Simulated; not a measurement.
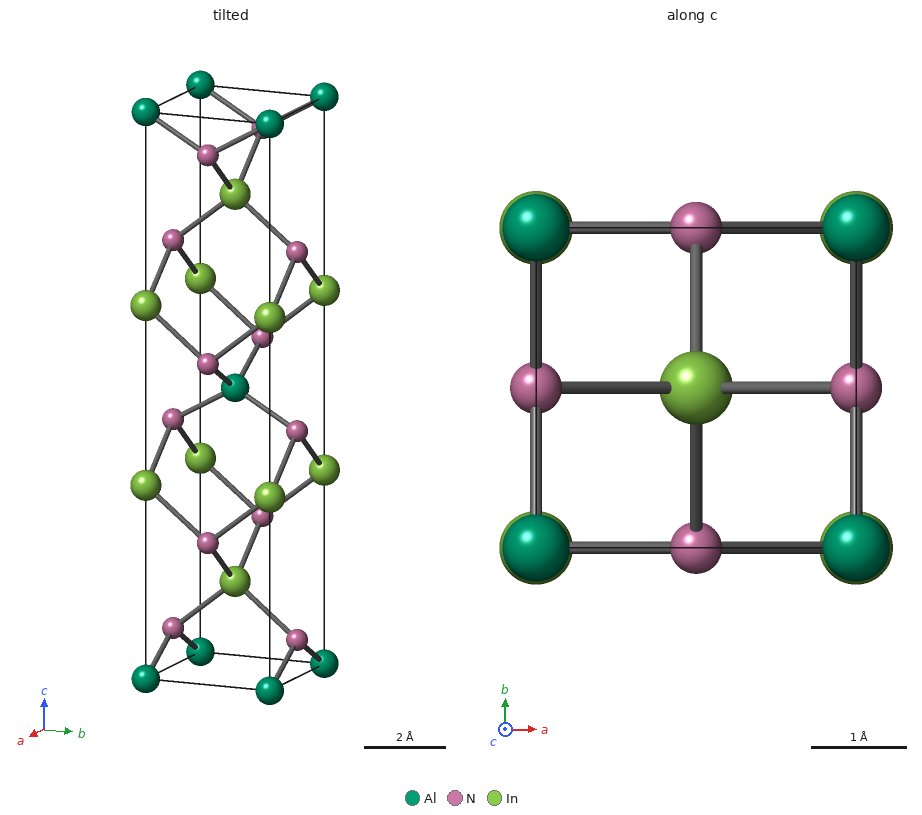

Shown here is a ball-and-stick view of the crystal, taken slightly off an axis and along the c axis. The parallelepiped is the conventional unit cell.

AlIn₂N₃, space group I-4m2 (No. 119), a = 3.369 Å, b = 3.369 Å, c = 14.455 Å, α = 90.00°, β = 90.00°, γ = 90.00°. The cell started as a structure type filled with these elements by a generator (whether the compound takes this form wasn't checked). Earlier steps of the study, as a rule a relaxation of our own, may have changed the cell and positions, so they can lie some per cent off the listed ones. It was run through an electronic-structure code as a DFT input.

This one geometry was computed with an electronic-structure code (DFT, plane waves, PAW) at five levels of theory: HSE06, PBE with spin-orbit coupling, PBE0, r2SCAN and PBE. It was relaxed beforehand with r2SCAN.

> Which level gives the highest pressure at this volume, and what does that say about its equilibrium volume?

Highest: PBE with spin-orbit coupling (4.0 GPa) and PBE (4.1 GPa), which points to the largest equilibrium volume. Lowest, with the smallest volume: HSE06 (-1.2 GPa) and PBE0 (-1.3 GPa). Levels within 0.5 GPa of each other can't be told apart.

> How does the band gap change with the level of theory?

PBE with spin-orbit coupling: a gap of 0.51 eV, direct; PBE: a gap of 0.51 eV, direct; r2SCAN: a gap of 0.85 eV, direct; HSE06: a gap of 1.52 eV, direct; PBE0: a gap of 2.17 eV, direct.

> Collect the results in a table.

| level | cutoff (eV) | k-mesh of the run's cell | gap (eV) | pressure (GPa) |
| --- | --- | --- | --- | --- |
| HSE06 | 420 | 6×6×6 | 1.52 | -1.2 |
| PBE with spin-orbit coupling | 420 | 10×10×10 | 0.51 | 4.0 |
| PBE0 | 420 | 6×6×6 | 2.17 | -1.3 |
| r2SCAN | 500 | 10×10×10 | 0.85 | 0.0 |
| PBE | 420 | 10×10×10 | 0.51 | 4.1 |

Gaps are taken on the k-mesh or band path of each run.

Timing: 5 timed runs behind this (inputs of 6 atoms) took 12 s to 4.1 min of wall time each (median 51 s), on 4 threads of Arm Neoverse V1. For example: PBE band structure, 12 s; r2SCAN single point, 24 s; HSE06 single point, 4.1 min; PBE0 single point, 4.1 min. Launch command: `dft run input.yaml --threads 4 --pin off --max-ram 6451MiB --backend cpu --events-out ev --progress --plain --runs-dir out`. This isn't a like-for-like benchmark. The hosts were shared, so the times are rough. The program was a development build.
